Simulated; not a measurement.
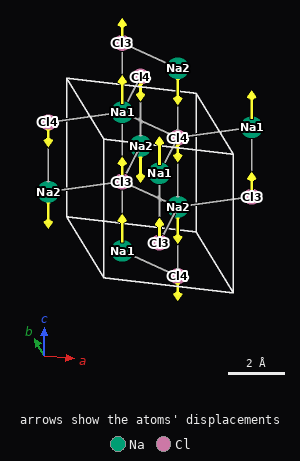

Normal modes of a crystal of NaCl (a generated structure), at the zone centre. The optical levels lie at 84 (×2), 129, 155, 177 (×2), 178 (×2), 180 cm⁻¹. One mode is drawn. The yellow arrows give the relative displacements of the atoms. The picture is a ball-and-stick view of the cell of the calculation, seen from a free direction.

Computed with DFT PBE, scalar-relativistic, plane waves, PAW. Set-up: plane-wave cutoff 420 eV; k-point mesh 6 × 6 × 4; occupations fixed; no spin polarisation.

Frequencies are those without the non-analytic (LO–TO) term.

> Which of these frequencies is the drawn mode's?

The level at 129 cm⁻¹. This is the B₁g mode, optical level 2 of 6, counted from below, silent by symmetry (neither infrared- nor Raman-active). All motion is along c; atoms of one kind move against one another, with no net shift of any sublattice; it mainly bends the Cl–Na bonds; the kinetic energy is shared as Na 60 %, Cl 40 %.

Run time: the PBE phonon run behind this took 81 s of wall time on one thread of Intel Xeon 6975P-C (Granite Rapids), with a peak memory of 0.8 GiB. The host was shared, so the time is rough. The program was a development build.
